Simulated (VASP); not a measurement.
Run report: NaCrO$_{2}$, geometry relaxation (part 2 of 4)

Continued. System: NaCrO$_{2}$ (4 atoms in the cell). Method: Kohn-Sham DFT of a periodic cell, PBEsol, VASP PAW PBE potentials, recommended, spin-polarised (VASP 6.6.1); cutoff 600 eV, 7×7×7 k-mesh, fermi-dirac of 0.05 eV, collinear spins. The structure was built on a prototype by a generator; it need not be a known phase. It belongs to a series of runs on one base structure; here: pressure_gpa = 10.

Geometry of the input (Å; fractional positions):
```
1.4991  0.8655  5.4422
-1.4991  0.8655  5.4422
0.0000  -1.7310  5.4422
Na 0.5000  0.5000  0.5000
Cr 0.0000  0.0000  0.0000
O  0.2667  0.2667  0.2667
O  0.7333  0.7333  0.7333
```

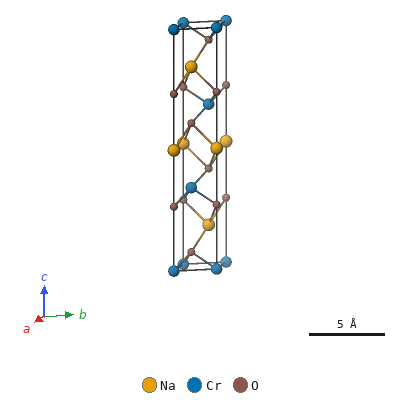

*The starting structure (ball-and-stick view of the cell 3 times as large as that of the calculation, set on its symmetry axes, seen slightly off an axis).*

**Parts of OUTCAR, continued**
```
  direct lattice vectors                    reciprocal lattice vectors
     1.499058730  0.865481960  5.442155240     0.333542636  0.192570930  0.061250244
    -1.499058730  0.865481960  5.442155240    -0.333542636  0.192570930  0.061250244
     0.000000000 -1.730963930  5.442155240     0.000000000 -0.385141860  0.061250243

  length of vectors
     5.710804650  5.710804650  5.710804653     0.389981853  0.389981853  0.389981852

  position of ions in fractional coordinates (direct lattice)
     0.500000000  0.500000000  0.500000000
     0.000000000  0.000000000  0.000000000
     0.266700000  0.266700000  0.266700000
     0.733300000  0.733300000  0.733300000

  ion indices of the primitive-cell ions
   primitive index   ion index
                 1           1
                 2           2
                 3           3
                 4           4

----------------------------------------------------------------------------------------

 KPOINTS: regular mesh

Automatic generation of k-mesh.
 Grid dimensions read from file:
 generate k-points for:    7    7    7

 Generating k-lattice:

  Cartesian coordinates                     Fractional coordinates (reciprocal lattice)
     0.047648948  0.027510133  0.008750035     0.142857143  0.000000000 -0.000000000
    -0.047648948  0.027510133  0.008750035     0.000000000  0.142857143 -0.000000000
     0.000000000 -0.055020266  0.008750035     0.000000000  0.000000000  0.142857143

  Length of vectors
     0.055711693  0.055711693  0.055711693

  Shift w.r.t. Gamma in fractional coordinates (k-lattice)
     0.000000000  0.000000000  0.000000000

 Subroutine IBZKPT returns following result:
 ===========================================

 Found     44 irreducible k-points:

 Following reciprocal coordinates:
            Coordinates               Weight
  0.000000  0.000000  0.000000      1.000000
  0.142857  0.000000  0.000000      6.000000
  0.285714  0.000000  0.000000      6.000000
  0.428571 -0.000000  0.000000      6.000000
  0.142857  0.142857  0.000000      6.000000
  0.285714  0.142857 -0.000000     12.000000
  0.428571  0.142857 -0.000000     12.000000
 -0.428571  0.142857 -0.000000     12.000000
 -0.285714  0.142857 -0.000000     12.000000
 -0.142857  0.142857  0.000000      6.000000
  0.285714  0.285714  0.000000      6.000000
  0.428571  0.285714 -0.000000     12.000000
 -0.428571  0.285714  0.000000     12.000000
 -0.285714  0.285714  0.000000      6.000000
  0.428571  0.428571  0.000000      6.000000
 -0.428571  0.428571  0.000000      6.000000
  0.142857  0.142857  0.142857      2.000000
  0.285714  0.142857  0.142857      6.000000
  0.428571  0.142857  0.142857      6.000000
 -0.428571  0.142857  0.142857      6.000000
 -0.285714  0.142857  0.142857      6.000000
 -0.142857  0.142857  0.142857      6.000000
  0.285714  0.285714  0.142857      6.000000
  0.428571  0.285714  0.142857     12.000000
 [... further k-points ...]
   k-points           NKPTS =     44   k-points in BZ     NKDIM =     44   number of bands    NBANDS=     21
   number of dos      NEDOS =    301   number of ions     NIONS =      4
   total plane-waves  NPLWV = 110592
   dimension x,y,z NGX =    48 NGY =   48 NGZ =   48
   dimension x,y,z NGXF=    96 NGYF=   96 NGZF=   96
   ions per type =               1   1   2
   NGX,Y,Z   is equivalent  to a cutoff of  13.97, 13.97, 13.97 a.u.
   NGXF,Y,Z  is equivalent  to a cutoff of  27.95, 27.95, 27.95 a.u.
 SYSTEM =  unknown system
   PREC   = accura    normal or accurate (medium, high low for compatibility)
   ISTART =      0    job   : 0-new  1-cont  2-samecut
   ICHARG =      2    charge: 1-file 2-atom 10-const
   ISPIN  =      2    spin polarized calculation?
   LNONCOLLINEAR =      F non collinear calculations
   LSORBIT =      F    spin-orbit coupling
   LASPH  =      T    aspherical Exc in radial PAW
   ENCUT  =  600.0 eV  44.10 Ry    6.64 a.u.  11.41 11.41 11.41*2*pi/ulx,y,z
   NELM   =    120;   NELMIN=  2; NELMDL= -5     # of ELM steps
   EDIFF  = 0.1E-05   stopping-criterion for ELM
   LREAL  =      F    real-space projection
   EDIFFG = -.1E-01   stopping-criterion for IOM
   NSW    =     60    number of steps for IOM
   IBRION =      2    ionic relax: 0-MD 1-quasi-New 2-CG
   NFREE  =      1    steps in history (QN), initial steepest desc. (CG)
   ISIF   =      3    stress and relaxation
   ISYM   =      2    0-nonsym 1-usesym 2-fastsym
   POTIM  = 0.5000    time-step for ionic-motion
   TEBEG  =    0.0;   TEEND  =   0.0 temperature during run
   PSTRESS=  100.0 pullay stress
   NELECT =      31.0000    total number of electrons
   NUPDOWN=      -1.0000    fix difference up-down
   EMIN   =  10.00;   EMAX   =-10.00  energy-range for DOS
   EFERMI =   0.00;   METHOD = LEGACY
   ISMEAR =    -1;   SIGMA  =   0.05  broadening in eV -4-tet -1-fermi 0-gaus
   EFERMI_NEDOS =   21; number of points for ismear=-14 and -15
   IALGO  =     38    algorithm
   IMIX   =      4    mixing-type and parameters
     AMIX     =   0.40;   BMIX     =  1.00
     AMIX_MAG =   1.60;   BMIX_MAG =  1.00
  volume/ion in A,a.u.               =      10.59        71.47
  Fermi-wavevector in a.u.,A,eV,Ry     =   1.475239  2.787798 29.610777  2.176331
  Thomas-Fermi vector in A             =   2.589913
   LORBIT       =     11    0 simple, 1 ext, 2 COOP (PROOUT), +10 PAW based schemes
   GGA     = PS    functional components
   LHFCALC =     F    Hartree Fock is set to
   AEXX    =    0.0000 exact exchange contribution
   IVDW    =     0    specifies the selected vdW correction
   LEPSILON=     F    determine dielectric tensor
   LRPA    =     F    only Hartree local field effects (RPA)
 conjugate gradient relaxation of ions
 spin polarized calculation
  energy-cutoff  :      600.00
  volume of cell :       42.36
 maximum number of plane-waves:      1436
 NGX is ok and might be reduce to    48
   NGX = 23   NGY = 23   NGZ = 23

--------------------------------------- Ionic step        1  -------------------------------------------

 number of electron      30.9999999 magnetization       3.0000157

 Free energy of the ion-electron system (eV)
  ---------------------------------------------------
  ext. energy  EPLUGINS =         0.00000000
  ---------------------------------------------------
  free energy    TOTEN  =       -29.63859717 eV

  energy without entropy =      -29.63859684  energy(sigma->0) =      -29.63859700

------------------------ aborting loop because EDIFF is reached ----------------------------------------

  FORCE on cell =-STRESS in cart. coord.  units (eV):
  Direction    XX          YY          ZZ          XY          YZ          ZX
  --------------------------------------------------------------------------------------
  -------------------------------------------------------------------------------------
  Total       -1.5660330     -1.5660331     -2.8843913      0.0000000      0.0000000      0.0000000
  in kB      -59.2260350    -59.2260353   -109.0852205      0.0000000      0.0000001      0.0000000
  external PRESSURE =    -175.8457636 kB  Pullay stress =     100.0000000 kB

 VOLUME and BASIS-vectors are now :
 -----------------------------------------------------------------------------
  energy-cutoff  :      600.00
  volume of cell :       42.36
      direct lattice vectors                 reciprocal lattice vectors
     1.499058730  0.865481960  5.442155240     0.333542636  0.192570930  0.061250244
    -1.499058730  0.865481960  5.442155240    -0.333542636  0.192570930  0.061250244
     0.000000000 -1.730963930  5.442155240     0.000000000 -0.385141860  0.061250243

 POSITION                                       TOTAL-FORCE (eV/Angst)
 -----------------------------------------------------------------------------------
      0.00000     -0.00000      8.16323         0.000000      0.000000     -0.000000
      0.00000      0.00000      0.00000        -0.000000      0.000000     -0.000000
      0.00000     -0.00000      4.35427        -0.000000     -0.000000      0.793993
      0.00000     -0.00000     11.97220        -0.000000      0.000000     -0.793993
 -----------------------------------------------------------------------------------
    total drift:                                0.000000      0.000000     -0.000000

  FREE ENERGIE OF THE ION-ELECTRON SYSTEM (eV)
  ---------------------------------------------------
  free  energy   TOTEN  =       -29.6385971716 eV

  energy  without entropy=      -29.6385968366  energy(sigma->0) =      -29.63859700

  enthalpy is  TOTEN    =       -26.9944339295 eV   P V=        2.6441632422

--------------------------------------- Ionic step        2  -------------------------------------------

 number of electron      31.0000002 magnetization       3.0000171

------------------------ aborting loop because EDIFF is reached ----------------------------------------

  FORCE on cell =-STRESS in cart. coord.  units (eV):
  Direction    XX          YY          ZZ          XY          YZ          ZX
  --------------------------------------------------------------------------------------
  -------------------------------------------------------------------------------------
  Total        7.5612689      7.5612689      5.6591643      0.0000000     -0.0000000      0.0000000
  in kB      340.0471378    340.0471393    254.5052470      0.0000000     -0.0000001      0.0000000
  external PRESSURE =     211.5331747 kB  Pullay stress =     100.0000000 kB

 VOLUME and BASIS-vectors are now :
 -----------------------------------------------------------------------------
  energy-cutoff  :      600.00
  volume of cell :       35.63
      direct lattice vectors                 reciprocal lattice vectors
     1.422939884  0.821534724  5.079283016     0.351385189  0.202872333  0.065626060
    -1.422939884  0.821534724  5.079283016    -0.351385189  0.202872333  0.065626060
     0.000000000 -1.643069457  5.079283016     0.000000000 -0.405744666  0.065626060

 POSITION                                       TOTAL-FORCE (eV/Angst)
 -----------------------------------------------------------------------------------
      0.00000     -0.00000      7.61892        -0.000000      0.000000     -0.000000
      0.00000     -0.00000     15.23785         0.000000      0.000000     -0.000000
      0.00000     -0.00000      4.09968         0.000000      0.000000     -1.670394
      0.00000     -0.00000     11.13816         0.000000     -0.000000      1.670394
 -----------------------------------------------------------------------------------
    total drift:                                0.000000      0.000000     -0.000000

  FREE ENERGIE OF THE ION-ELECTRON SYSTEM (eV)
  ---------------------------------------------------
  free  energy   TOTEN  =       -29.2657277244 eV

  energy  without entropy=      -29.2656998217  energy(sigma->0) =      -29.26571377

  enthalpy is  TOTEN    =       -27.0421333885 eV   P V=        2.2235943359

--------------------------------------- Ionic step        3  -------------------------------------------

 number of electron      31.0000003 magnetization       2.9999948

------------------------ aborting loop because EDIFF is reached ----------------------------------------

  FORCE on cell =-STRESS in cart. coord.  units (eV):
  Direction    XX          YY          ZZ          XY          YZ          ZX
  --------------------------------------------------------------------------------------
  -------------------------------------------------------------------------------------
  Total        2.7734809      2.7734809      1.3300554      0.0000000     -0.0000000      0.0000000
  in kB      115.1547416    115.1547422     55.2238117      0.0000000     -0.0000000      0.0000000
  external PRESSURE =      -4.8222348 kB  Pullay stress =     100.0000000 kB

 VOLUME and BASIS-vectors are now :
 -----------------------------------------------------------------------------
  energy-cutoff  :      600.00
  volume of cell :       38.59
      direct lattice vectors                 reciprocal lattice vectors
     1.457480224  0.841476598  5.243943024     0.343057828  0.198064529  0.063565400
    -1.457480224  0.841476598  5.243943024    -0.343057828  0.198064529  0.063565400
     0.000000000 -1.682953206  5.243943024     0.000000000 -0.396129058  0.063565399

 POSITION                                       TOTAL-FORCE (eV/Angst)
 -----------------------------------------------------------------------------------
      0.00000     -0.00000      7.86591         0.000000     -0.000000      0.000000
      0.00000      0.00000      0.00000         0.000000      0.000000     -0.000000
      0.00000     -0.00000      4.21464         0.000000      0.000000     -0.348238
      0.00000     -0.00000     11.51719         0.000000     -0.000000      0.348238
 -----------------------------------------------------------------------------------
    total drift:                                0.000000      0.000000     -0.000000

  FREE ENERGIE OF THE ION-ELECTRON SYSTEM (eV)
  ---------------------------------------------------
  free  energy   TOTEN  =       -29.6526455798 eV

  energy  without entropy=      -29.6526423389  energy(sigma->0) =      -29.65264396

  enthalpy is  TOTEN    =       -27.2441638996 eV   P V=        2.4084816802

[... ionic steps 4 to 11 ...]

--------------------------------------- Ionic step       12  -------------------------------------------

 number of electron      31.0000000 magnetization       2.9999959

------------------------ aborting loop because EDIFF is reached ----------------------------------------

  FORCE on cell =-STRESS in cart. coord.  units (eV):
  Direction    XX          YY          ZZ          XY          YZ          ZX
  --------------------------------------------------------------------------------------
  -------------------------------------------------------------------------------------
  Total        2.3407564      2.3407564      2.3315813      0.0000000     -0.0000000      0.0000000
  in kB       98.6991327     98.6991332     98.3122634      0.0000000     -0.0000001      0.0000000
  external PRESSURE =      -1.4298236 kB  Pullay stress =     100.0000000 kB

 VOLUME and BASIS-vectors are now :
 -----------------------------------------------------------------------------
  energy-cutoff  :      600.00
  volume of cell :       38.00
      direct lattice vectors                 reciprocal lattice vectors
     1.466751678  0.846829475  5.098584798     0.340889332  0.196812547  0.065377619
    -1.466751678  0.846829475  5.098584798    -0.340889332  0.196812547  0.065377619
     0.000000000 -1.693658960  5.098584798     0.000000000 -0.393625094  0.065377619

 POSITION                                       TOTAL-FORCE (eV/Angst)
 -----------------------------------------------------------------------------------
      0.00000     -0.00000      7.64788         0.000000     -0.000000     -0.000000
      0.00000      0.00000      0.00000        -0.000000     -0.000000     -0.000000
      0.00000     -0.00000      4.07123        -0.000000     -0.000000      0.024311
      0.00000     -0.00000     11.22453        -0.000000      0.000000     -0.024311
 -----------------------------------------------------------------------------------
    total drift:                               -0.000000      0.000000     -0.000000

  FREE ENERGIE OF THE ION-ELECTRON SYSTEM (eV)
  ---------------------------------------------------
  free  energy   TOTEN  =       -29.6423942544 eV

  energy  without entropy=      -29.6423917907  energy(sigma->0) =      -29.64239302

  enthalpy is  TOTEN    =       -27.2707864217 eV   P V=        2.3716078328

--------------------------------------- Ionic step       13  -------------------------------------------

 number of electron      31.0000000 magnetization       2.9999960

------------------------ aborting loop because EDIFF is reached ----------------------------------------
```

The PBEsol cell relaxation behind this (4 atoms in its input) needed 25 min on one MPI rank of Intel Xeon Platinum 8488C (Sapphire Rapids). Launch command: `mpirun -np 1 vasp_std > vasp.out`. The host was shared, so the time is rough.
